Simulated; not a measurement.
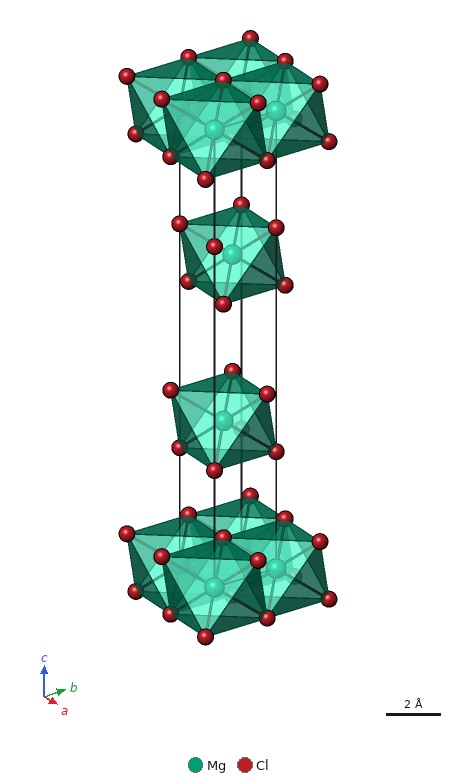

Figure 1. The structure (polyhedral view of the cell 3 times as large as that of the calculation, set on its symmetry axes, seen slightly off an axis; polyhedra are completed across the faces of the cell).

# Single-point calculation of MgCl₂

MgCl₂ (R-3m, 3 atoms in the cell), set up with DFT, PBEsol, plane waves, PAW.

The structure was built on a prototype by a generator. The geometry comes from this level: r2scan-rvv10.

The input:
```yaml
crystal:
  lattice:
    - [1.8119118171, 1.0461077754, 5.8381802606]
    - [-1.8119118171, 1.0461077754, 5.8381802606]
    - [0.0, -2.0922155508, 5.8381802606]
  atoms:
    - { symbol: Mg, position: [0.0, 0.0, 0.0] }
    - { symbol: Cl, position: [0.2552588779, 0.2552588779, 0.2552588779] }
    - { symbol: Cl, position: [0.7447411221, 0.7447411221, 0.7447411221] }
kpoints:
  mp_grid: { grid: [6, 6, 6] }
hamiltonian:
  xc: pbesol
scf:
  occupations: { method: fixed }
  n_extra_bands: 4
  max_iter: 97
output:
  forces: true
  stress: true
  eigenvalues: true
total_charge: -0.05
```

Command:
```bash
dft run input.yaml --threads 4 --pin off --max-ram 3686MiB --backend cpu --events-out ev --progress --plain --runs-dir out
```

What the program printed:
```
Error: inconsistent input (total_charge, scf.occupations.method): -0.05 gives a fractional electron count (24.050) which fixed/explicit occupations and the σ = 0 step fill (a smearing width below the step floor) cannot realise — use a smearing method with a finite width, such as fermi_dirac, or give a charge that leaves a whole count
```

Outcome:

| quantity | value |
| --- | --- |
| outcome | refused by the program |
| space group (tolerance 0.01 Å) | R-3m (166) |
| hardware | 4 threads of Arm Neoverse N1, 16 GiB of memory available, shared host |

Diagnosis:

Some settings of this run were drawn to be unusual or wrong. The program refused the input: “inconsistent input (total_charge, scf.occupations.method): -0.05 gives a fractional electron count (24.050) which fixed/explicit occupations and the σ = 0 step fill (a smearing width below the step floor) cannot realise — use a smearing method with a finite width, such as fermi_dirac, or give a charge that leaves a whole count”

The run behind this (3 atoms in its input) lasted 0.1 s of wall time on 4 threads of Arm Neoverse N1. The machine was shared, so the time is rough. The program was a development build.
